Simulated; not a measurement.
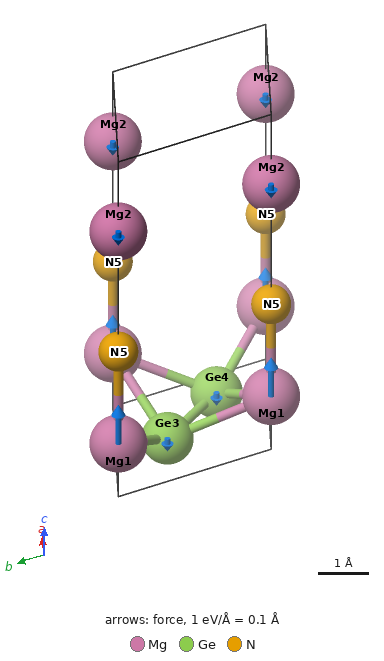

Starting geometry of solid Mg$_{2}$Ge$_{2}$N (a generated structure, set up in P6mm) (coarse preliminary run) with the computed forces as blue arrows. The picture is a ball-and-stick view of the cell of the calculation, seen from a free direction.

The calculation used an electronic-structure code, DFT PBE, scalar-relativistic, plane waves, PAW.

The input:
```yaml
crystal:
  lattice:
    - [3.64061411, 0.0, 0.0]
    - [-1.82030706, 3.15286431, 0.0]
    - [0.0, 0.0, 7.83592388]
  atoms:
    - { symbol: Mg, position: [0.0, 0.0, 0.1587498] }
    - { symbol: Mg, position: [0.0, 0.0, 0.79240119] }
    - { symbol: Ge, position: [0.33333333, 0.66666667, 0.03749977] }
    - { symbol: Ge, position: [0.66666667, 0.33333333, 0.03749977] }
    - { symbol: "N", position: [0.0, 0.0, 0.43332282] }
basis:
  ecutwfc: 420
kpoints:
  mp_grid: { grid: [6, 6, 2] }
hamiltonian:
  xc: pbe
scf:
  occupations: { method: gaussian, width: 0.1 }
  lower_state_search: "off"
output:
  forces: true
  stress: true
  eigenvalues: true
relax:
  adjacent_minimum: "off"
  f_tol: 0.04
  max_steps: 70
  cell: { stress_tol: 0.4 }
```

Command:
```bash
dft run input.yaml --threads 1 --pin off --max-ram 2560MiB --backend cpu --events-out ev --progress --plain --runs-dir out
```

What follows when this structure is relaxed?

It isn't relaxed: the largest force vector, on Mg1, is 9.09 eV/Å. The atoms end up moving mostly along the starting forces (cosine between the two patterns 0.90). The largest move relative to the cell is that of Mg1, 0.69 Å along +c. By element the largest moves are Mg 0.69 Å, N 0.45 Å, Ge 0.35 Å. The volume changes by +39.0 %, with a = b 3.641 → 4.318 Å (+18.6 %), c 7.836 → 7.745 Å (−1.2 %). Some distances before and after: Mg2–N5 2.814 → 1.895 Å, Mg1–Ge3 2.307 → 3.182 Å, Ge3–Ge4 2.102 → 2.493 Å, Mg2–Ge3 2.847 → 3.182 Å. New near contacts form: Mg2–N5 (2.81 → 1.90 Å). Among the angles between lasting bonds that change: Ge3–Mg2–Ge4 95.2° → 103.2°, Ge3–Mg2–Ge3 79.5° → 85.5°. The space group (tolerance 0.01 Å) goes from P6mm (No. 183) to P6/mmm (No. 191). Over 8 accepted moves (10 points after the start) the energy falls by 9.250 eV per cell of the calculation. Largest force component: 9.1 eV/Å at the start, 0.039 eV/Å at the end. Pressure: 40.93 GPa at the start and −0.01 GPa at the end. The SCF was repeated twice at an unchanged geometry on a basis and grid sized afresh for the cell, which shifted the energy by 0.143 eV per cell of the calculation at most.

Limits of the set-up: the k-point mesh may be coarse for a cell with partly filled bands.

Timing: the PBE cell relaxation behind this (5 atoms in its input) needed 64 s (wall time) on one thread of Intel Xeon at 2.7 GHz, with a peak memory of 0.39 GiB. The host was shared, so the time is rough. The program was a development build.
